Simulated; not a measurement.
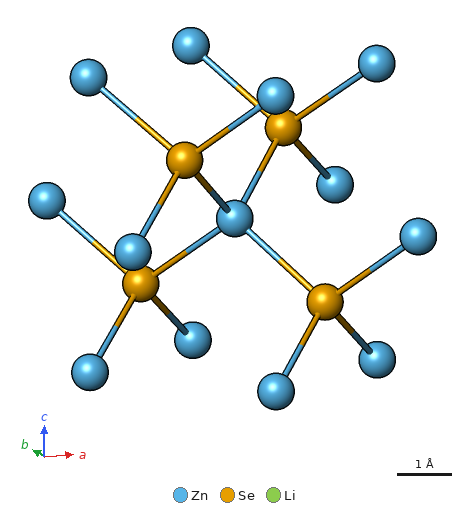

This is the input geometry for a relaxation of a defect cell of composition Zn32Se32Li (cell charge +1). The picture is a ball-and-stick view of the atoms within 4.2 Å of the atom that moves most (axes of the cell of the calculation), seen slightly off an axis.

The calculation used DFT, PBEsol, PAW, plane waves.

Settings: plane-wave cutoff 420 eV; k-point mesh 1 × 1 × 1; mesh shifted by (0.25, 0.25, 0.25); no spin polarisation; atoms relaxed in a fixed cell; force threshold 0.03 eV/Å; at most 80 steps.

```xyz
65
Lattice="11.2667 0.0000 0.0000 0.0000 11.2667 0.0000 0.0000 0.0000 11.2667" Properties=species:S:1:pos:R:3 pbc="T T T"
Zn   11.2571   11.2632    0.0055
Zn   11.2313   11.2624    5.6400
Zn    0.0122    5.6377   11.2580
Zn   11.2409    5.6181    5.6259
Zn    5.6268   11.2655    0.0256
Zn    5.6232    0.0220    5.5915
Zn    5.5961    5.6387    0.0051
Zn    5.6051    5.6409    5.6156
Zn    2.8222    2.8130    0.0097
Zn    2.8308    2.8247    5.6248
Zn    2.8296    8.4329    0.0086
Zn    2.8161    8.4683    5.6695
Zn    8.4498    2.8037    0.0198
Zn    8.4327    2.8232    5.6209
Zn    8.4548    8.4151   11.2575
Zn    8.4544    8.4541    5.6118
Zn    2.8060   11.2582    2.8191
Zn    2.8552    0.0253    8.4641
Zn    2.8062    5.6507    2.8249
Zn    2.8099    5.6279    8.4615
Zn    8.4775   11.2425    2.8162
Zn    8.4449   11.2477    8.4668
Zn    8.4533    5.6673    2.8200
Zn    8.4358    5.6457    8.4546
Zn    0.0077    2.8278    2.7987
Zn    0.0154    2.8314    8.4756
Zn   11.2467    8.4679    2.8336
Zn   11.2524    8.3913    8.4948
Zn    5.6434    2.8162    2.8047
Zn    5.6479    2.8155    8.4369
Zn    5.6072    8.4358    2.8211
Zn    5.6244    8.4588    8.4376
Se    1.4126    1.4176    1.4233
Se    1.3987    1.4207    7.0751
Se    1.4280    7.0054    1.4363
Se    1.3913    7.0625    7.0670
Se    7.0572    1.3906    1.4432
Se    7.0349    1.4584    7.0610
Se    7.0544    7.0344    1.3969
Se    7.0384    7.0184    7.0364
Se    4.2037    4.2286    1.3926
Se    4.2145    4.2384    7.0443
Se    4.2006    9.8534    1.4286
Se    4.2075    9.8451    7.0311
Se    9.8459    4.2022    1.4236
Se    9.8307    4.2421    7.0582
Se    9.9021    9.8730    1.3889
Se    9.8504    9.8487    7.0530
Se    4.1986    1.3849    4.2478
Se    4.2250    1.4090    9.8475
Se    4.2354    7.0245    4.2421
Se    4.1836    7.0359    9.8556
Se    9.8801    1.4346    4.2455
Se    9.8516    1.4720    9.8685
Se    9.8624    7.0393    4.2219
Se    9.9003    7.0289    9.8932
Se    1.4230    4.2384    4.2440
Se    1.4068    4.2278    9.8780
Se    1.4100    9.8490    4.2192
Se    1.4087    9.8495    9.8622
Se    7.0676    4.2103    4.2120
Se    7.0249    4.2183    9.8952
Se    7.0355    9.8662    4.2507
Se    7.0517    9.8419    9.8691
Li    5.6590    5.6023    8.4377
```

Predict the outcome.

The atom that moves furthest is Zn11 (0.10 Å roughly along [−1 1 1]). Largest moves by element: Zn 0.10 Å, Se 0.07 Å, Li 0.05 Å. The lattice vectors keep their values. Among the contacts that change: Zn11–Se52 2.408 → 2.501 Å, Zn20–Se52 2.411 → 2.485 Å, Zn19–Se35 2.380 → 2.435 Å, Zn7–Se52 2.440 → 2.493 Å. Among the angles between lasting bonds that change: Se43–Zn11–Se52 111.5° → 107.7°, Zn11–Se43–Zn17 110.5° → 107.2°, Se35–Zn11–Se43 108.8° → 111.5°. After 3 geometry steps the energy has fallen by 0.424 eV per cell of the calculation. The largest force component goes from 0.65 to 0.03 eV/Å. The run took 6.5 s on 1 × NVIDIA GB300 Max-Q with 8 threads of Arm Neoverse-V2, peak memory 2.3 GiB.

The end point in the same view:

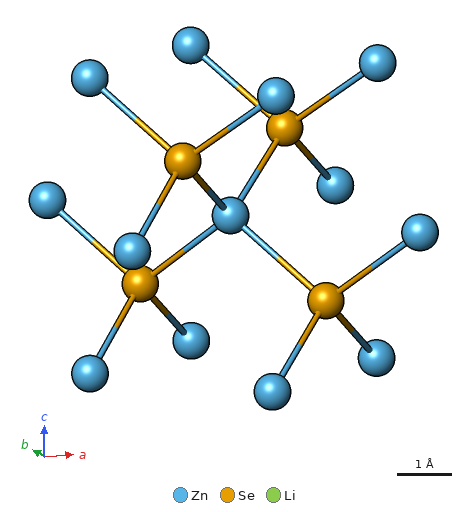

Limits of the set-up: the cell is charged, on a uniform background, and energies carry no finite-size correction.
